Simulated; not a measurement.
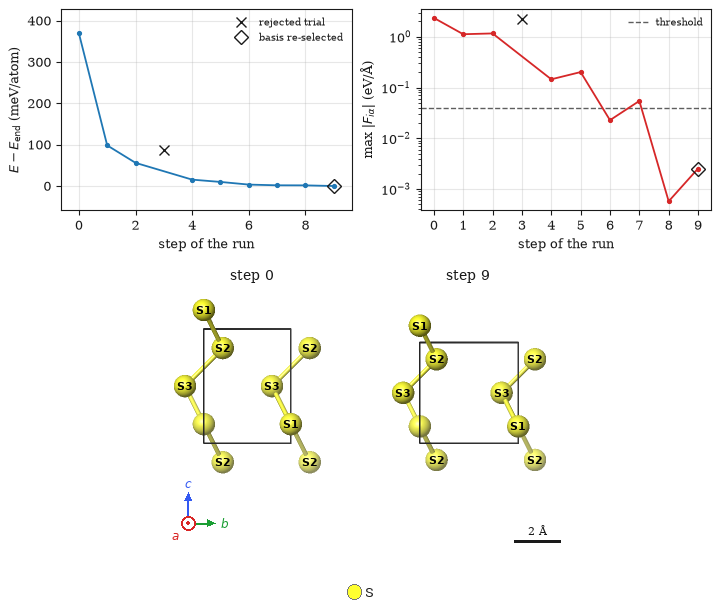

First and last geometry of a relaxation of solid S (built on the Se_154 type) (coarse preliminary run), with the history of the run. Style: ball-and-stick. Shown: the cell of the calculation, along the a axis.

Case: Se type (P3_221, No. 154).

These are results of DFT PBE, scalar-relativistic, plane waves, PAW, not measurements. (plane-wave cutoff 420 eV; k-point mesh 6 × 6 × 4; occupations gaussian; smearing width 0.1 eV; no spin polarisation; cell and atoms relaxed; force threshold 0.04 eV/Å; at most 70 steps)

> What do the curves and the structures tell?

It converged. The energy falls by 370 meV per atom in 7 accepted moves (9 points after the start). The largest force component goes from 2.3 to 0.0025 eV/Å. Pressure: −9.87 GPa at the start and 0.08 GPa at the end. The line search rejected the trial step at point 3 of the run, counted from 0. At 1 point the geometry stayed and the basis and grid were re-selected for the new cell (energy shift of 1.6 meV per atom at most each time). The largest moves relative to the cell, 0.24 Å, are those of S1, S2 and S3. S1 goes along −a. The drawn cell changes as follows: a = b 4.412 → 4.990 Å (+13.1 %), c 5.014 → 4.421 Å (−11.8 %); the volume changes by +12.8 %. Some distances before and after: S1–S2 2.354 → 2.080 Å. The space group stays P3_221 (No. 154).

```tsv
step	E − E(0), meV/atom	largest force component, eV/Å	pressure, GPa	volume, Å³/atom	note
0	0.00	2.3491	-9.87	28.167	
1	-271.45	1.1216	-4.77	26.040	
2	-313.68	1.1628	-3.03	25.738	
3	-283.00	2.2364	7.26	27.181	rejected
4	-354.33	0.1453	0.48	26.455	
5	-359.88	0.2017	1.20	27.653	
6	-366.33	0.0228	0.32	29.700	
7	-368.03	0.0545	0.20	31.387	
8	-368.18	0.0006	0.01	31.785	
9	-369.76	0.0025	0.08	31.785	same geometry, new basis
```

Timing: the PBE cell relaxation behind this (3 atoms in its input) took 17 s on one thread (processor not recorded). The program was a development build.
